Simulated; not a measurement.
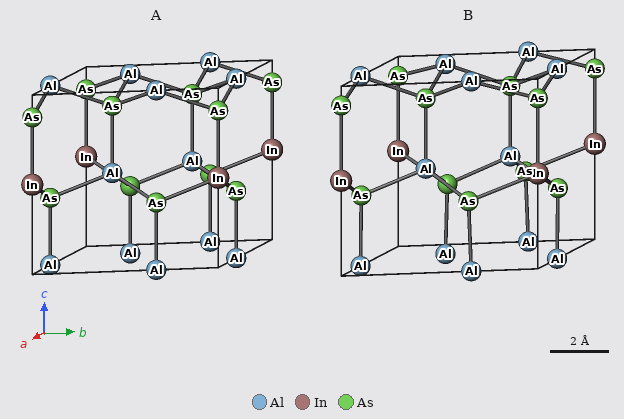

Two geometries of a crystal of Al₅InAs₆ (a generated structure, set up in P31m) (coarse preliminary run), drawn at one scale. One is the start of a relaxation, the other its converged end. The picture is a ball-and-stick view of the cell of the calculation, seen slightly off an axis.

Computed with an electronic-structure code, DFT PBE, scalar-relativistic, plane waves, PAW. Settings: plane-wave cutoff 420 eV; k-point mesh 3 × 3 × 4; occupations gaussian; smearing width 0.1 eV; no spin polarisation; cell and atoms relaxed; force threshold 0.04 eV/Å; at most 70 steps.

### Which geometry has the lower energy?

Structure B is the relaxed one. An As atom moves most relative to the cell: 0.16 Å along +c. Largest moves by element: As 0.16 Å, Al 0.04 Å, In 0.01 Å. Cell: a = b 6.697 → 7.080 Å (+5.7 %), c 6.355 → 6.723 Å (+5.8 %). Volume +18.2 %. Some distances before and after: As–In 2.381 → 2.665 Å, As–In 2.370 → 2.650 Å, Al–As 2.370 → 2.497 Å, Al–As 2.381 → 2.485 Å. Among the angles between lasting bonds that change: Al–As–In 109.6° → 106.0°, Al–As–Al 109.3° → 112.7°, Al–As–Al 109.3° → 112.5°. The space group stays P31m (No. 157). After 3 accepted moves (4 points after the start) the energy has fallen by 2.509 eV per cell of the calculation. The largest force component goes from 2.2 to 0.009 eV/Å. The pressure goes from 16.58 to 0.10 GPa. The SCF was repeated once at an unchanged geometry on a basis and grid sized afresh for the cell, which shifted the energy by 19.4 meV per cell of the calculation at most. Cost: 110 s on 1 thread of Arm Neoverse V1, with other jobs on the host, peak memory 0.54 GiB.
